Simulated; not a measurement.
## GdBr$_{3}$: single-point calculation

GdBr$_{3}$ (C2/m, 8 atoms in the cell), set up with DFT, PBEsol, plane waves, PAW.

The structure was built on a prototype by a generator; it need not be a known phase.

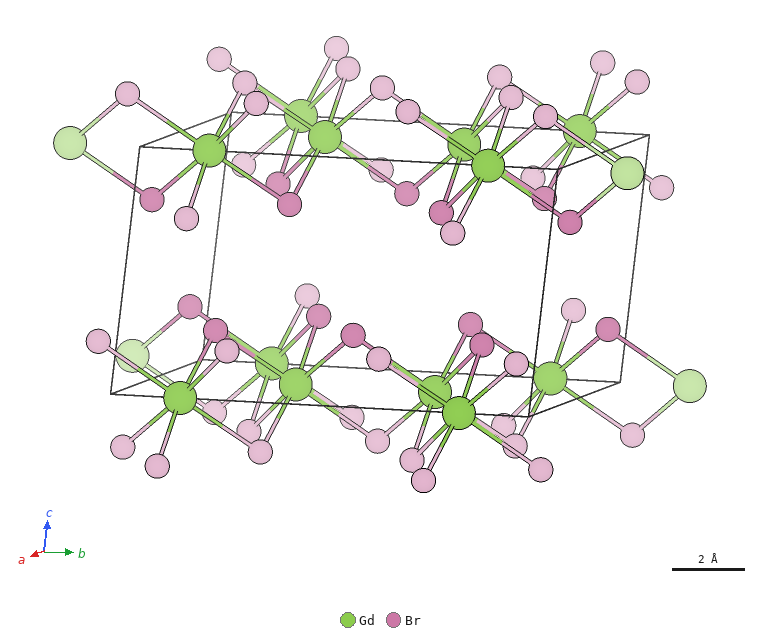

The input geometry (ball-and-stick view of the cell 2 times as large as that of the calculation, set on its symmetry axes, seen slightly off an axis; neighbours outside the cell are drawn fainter). An atom can appear more than once, as a periodic image. Near neighbours in the periodic cell (some may lie outside the picture): Gd has 6 Br at 2.81 Å; Br has 2 Gd at 2.81 Å.

Input:
```yaml
crystal:
  lattice:
    - [3.6093452247, -6.2406327806, 0.0126571617]
    - [3.6093452247, 6.2406327806, 0.0126571617]
    - [-2.3250870904, 0.0, 6.6611357319]
  atoms:
    - { symbol: Gd, position: [0.8334473423, 0.1665526577, 0.0], spin: 7.59 }
    - { symbol: Gd, position: [0.1665526577, 0.8334473423, 0.0], spin: 7.59 }
    - { symbol: Br, position: [0.210927176, 0.210927176, 0.2432791345] }
    - { symbol: Br, position: [0.789072824, 0.789072824, 0.7567208655] }
    - { symbol: Br, position: [0.9397925742, 0.5767008656, 0.2402054195] }
    - { symbol: Br, position: [0.4232991344, 0.0602074258, 0.7597945805] }
    - { symbol: Br, position: [0.0602074258, 0.4232991344, 0.7597945805] }
    - { symbol: Br, position: [0.5767008656, 0.9397925742, 0.2402054195] }
basis:
  ecutwfc: 420
kpoints:
  mp_grid: { grid: [4, 4, 4] }
hamiltonian:
  xc: pbesol
scf:
  occupations: { method: gaussian, width: 0.02 }
  lower_state_search: "off"
  convergence: { dr2_threshold: 0.0 }
  max_iter: 75
output:
  forces: true
  eigenvalues: true
  stress: true
magnetization:
  spin_polarized: true
```

Command:
```bash
dft run input.yaml --threads 8 --pin off --max-ram 14336MiB --backend cpu --events-out ev --progress --plain --runs-dir out
```

Output:
```
Error: invalid value for `scf.convergence.dr2_threshold`: must be finite and > 0; got 0 eV
```

Outcome:

| quantity | value |
| --- | --- |
| outcome | refused by the program |
| space group (tolerance 0.01 Å) | C2/m (12) |
| hardware | 8 threads of Arm Neoverse V1, 24 GiB of memory available, shared host |

What went wrong:

The input was spoiled on purpose: a threshold that can't be met (`scf.convergence.dr2_threshold`). The program refused the input: “invalid value for `scf.convergence.dr2_threshold`: must be finite and > 0; got 0 eV”

The run behind this (8 atoms in its input) lasted 0.03 s of wall time on 8 threads of Arm Neoverse V1. The machine was shared, and the program was a development build.
